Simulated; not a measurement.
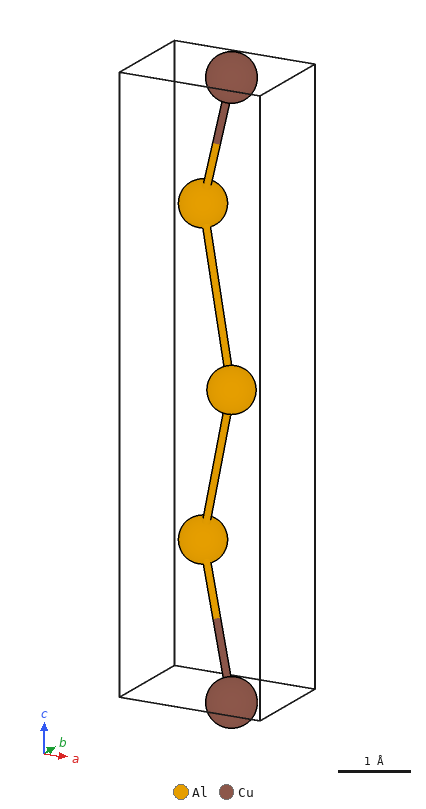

The image is a ball-and-stick drawing of a crystal, viewed slightly off an axis. The conventional unit cell is outlined; an atom on or near a face, edge or corner is repeated at each equivalent position. Cell: a = 2.82 Å, b = 2.82 Å, c = 8.85 Å, α = 90.00°, β = 90.00°, γ = 120.00°.

Starting structure: a structure type filled with these elements by a generator (whether the compound takes this form wasn't checked). Earlier steps of the study may have refined or changed the cell and positions. It was run through an electronic-structure code as a DFT input.

Q: Describe the crystal.

A: The compound is Al₃Cu. The atoms follow space group P-6m2 (No. 187); the Bravais lattice is primitive hexagonal. Atoms per cell: 4 (3 Al, 1 Cu). Around each Cu lie six Al and six Cu in a distorted anticuboctahedral arrangement (about 2.6 Å to Al, 2.8 Å to Cu). Al takes two kinds of site: 1f with twelve Al in an anticuboctahedral arrangement at about 2.8 to 2.9 Å; 2h with nine Al and three Cu in a distorted anticuboctahedral arrangement (about 2.8 to 2.9 Å to Al, 2.6 Å to Cu). The bonds build a three-dimensional framework.

The calculation used DFT PBE, scalar-relativistic, plane waves, PAW, with an energy cutoff of 420 eV, an 18×18×6 sampling of the Brillouin zone, Gaussian smearing of 0.1 eV, no spin polarisation.

Q: Predict the gap.

A: A metal: bands cross the Fermi level.

Q: List the Bader charges.

A: Al +0.05 to +0.35 e; Cu -0.75 e.

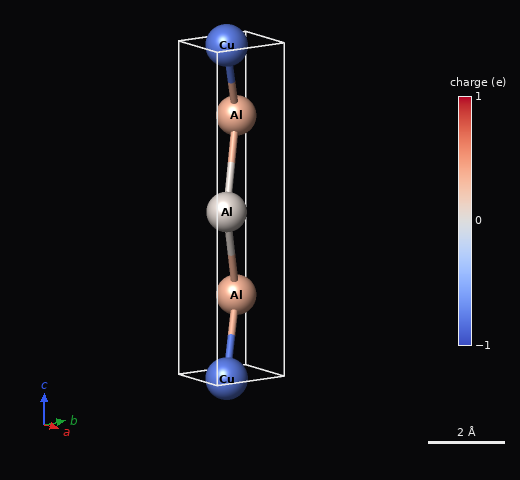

The atoms coloured by those charges. The run's cell of 4 atoms is drawn.

Q: Has the structure come to rest?

A: Yes. All forces vanish to within 0.01 eV/Å. The pressure is 0.0 GPa, close to zero.

Cost: the PBE single point behind this (4 atoms in its input) took 82 s (wall time) on one thread of Arm Neoverse V1, with a peak memory of 0.48 GiB. Command: `dft run input.yaml --threads 1 --pin off --max-ram 2560MiB --backend cpu --events-out ev --progress --plain --runs-dir out`. The host was shared, and the program was a development build.
